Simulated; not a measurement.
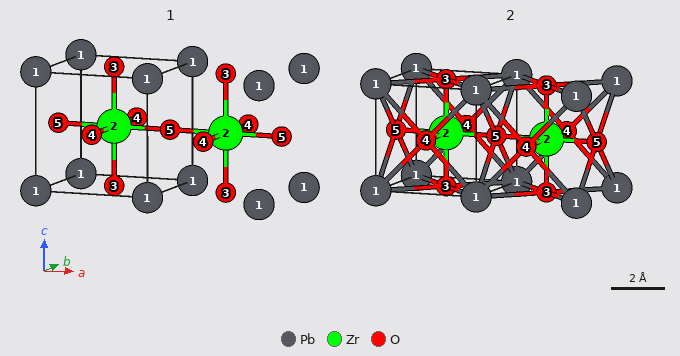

Two geometries of a crystal of ZrPbO3 (built on the cubic perovskite type), drawn at one scale. One is the start of a relaxation, the other its converged end. A ball-and-stick model of the cell of the calculation, repeated 2 × 1 × 1 with one cell outlined, seen slightly off an axis.

Theory: DFT, PBEsol, plane waves, PAW. Settings: plane-wave cutoff 420 eV; k-point mesh 4 × 4 × 4; occupations fermi dirac; smearing width 0.03 eV; no spin polarisation; cell and atoms relaxed; force threshold 0.01 eV/Å; at most 120 steps.

> Which one is relaxed?

Structure 2 is the relaxed one. No atom moves by more than 0.005 Å relative to the cell. The volume changes by −27.4 %, with a = b = c 4.608 → 4.142 Å (−10.1 %). Near-neighbour distances that change, for instance: Pb1–O3 3.259 → 2.929 Å, Zr2–O3 2.304 → 2.071 Å. The space group stays Pm-3m (No. 221). The energy falls by 598 meV per atom in 5 accepted moves (7 points after the start). All forces vanish by symmetry, so only the cell relaxes. Pressure: −26.68 GPa at the start and 0.00 GPa at the end. The SCF was repeated twice at an unchanged geometry on a basis and grid sized afresh for the cell, which shifted the energy by 3.9 meV per atom at most. The run took 9.1 s on 2 threads of Arm Neoverse V1, with other jobs on the host, peak memory 0.39 GiB.
